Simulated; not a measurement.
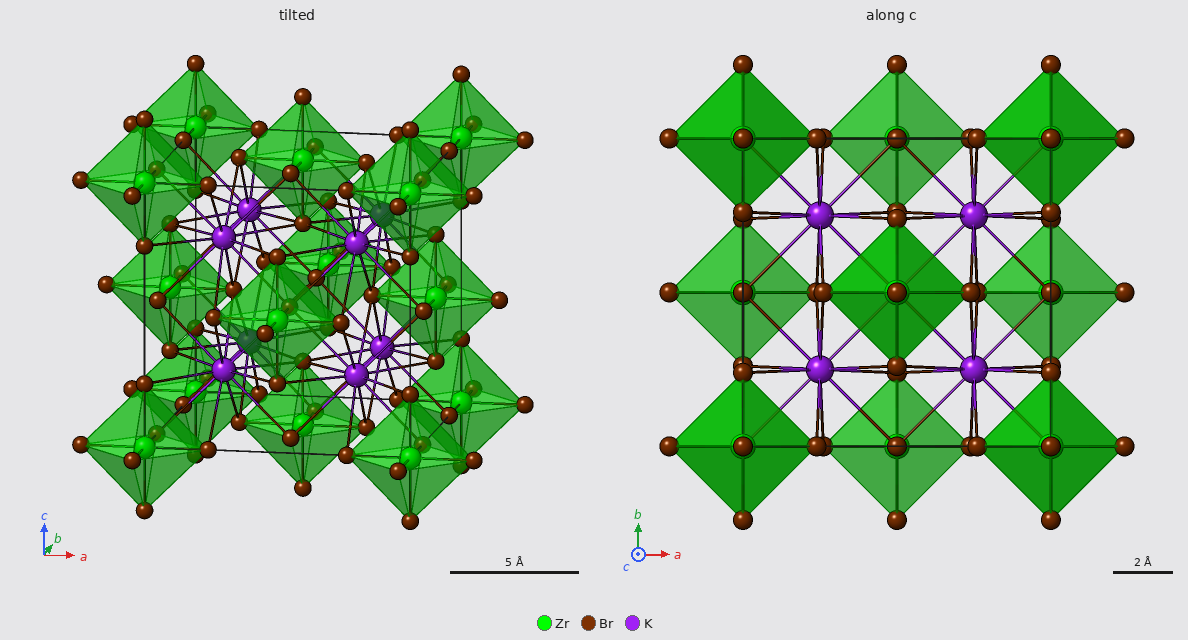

Polyhedral drawing of the structure, looking slightly off an axis and along the c axis. The wireframe shows the conventional unit cell. Some atoms of the next cells are drawn as well. Cell: a = 10.58 Å, b = 10.58 Å, c = 10.58 Å, α = 90.00°, β = 90.00°, γ = 90.00°.

Shown is a generated cell, made by putting these elements into a known structure type (the compound may or may not exist in this form), as it stood before any relaxation. It went into a calculation with the program.

Characterise what is shown.

Answer. The stoichiometry is K$_{2}$ZrBr$_{6}$. It is face-centred cubic, space group Fm-3m (No. 225). One cell contains 8 K, 4 Zr, 24 Br, 36 atoms in all. The polyhedra are ZrBr6 octahedra; they share no atoms with one another. The neighbours of Zr are six Br in an octahedral arrangement at about 2.5 Å. Each Br atom is coordinated by four K and one Zr in a distorted square pyramidal arrangement (about 3.7 Å to K, 2.5 Å to Zr). K sits among twelve Br in a cuboctahedral arrangement at about 3.7 Å. With all bonds counted the structure is a three-dimensional framework. Leaving out the bonds to K, what remains is separate ZrBr6 groups.

Setup: unnamed code, DFT, PAW plane waves, PBE; a 420 eV plane-wave basis, k-points about 0.26 Å⁻¹ apart, cold smearing of 0.014 eV, no spin polarisation.

Metal or not?

Answer. A semiconductor at this level, with a gap of 2.90 eV on the k-mesh.

Give the Bader charge of each element.

Answer. K +0.88 e; Zr +2.14 e; Br -0.65 e.

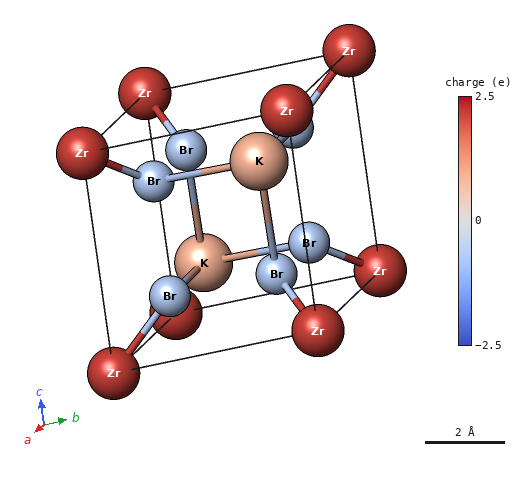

The atoms coloured by those charges. The run's cell of 9 atoms is drawn, so axes and origin can differ from the first picture.

Are forces and stress small enough to call this relaxed?

Answer. No. The largest force is 1.41 eV/Å, on Br. The pressure is 4.2 GPa, so the cell would expand.

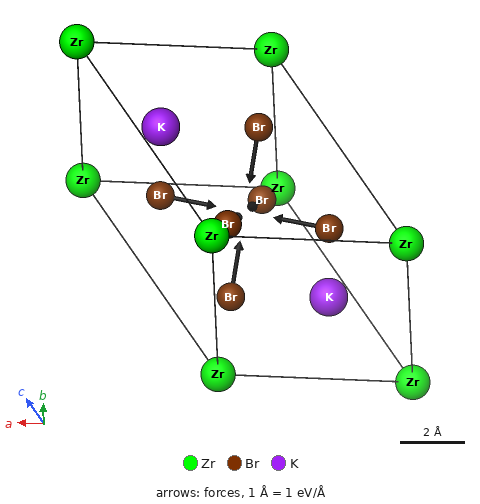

The forces as arrows. The run's cell of 9 atoms is drawn, so axes and origin can differ from the first picture.

Timing: the run behind this (9 atoms in its input) took 84 s (wall time) on one thread (processor not recorded). The program was a development build.
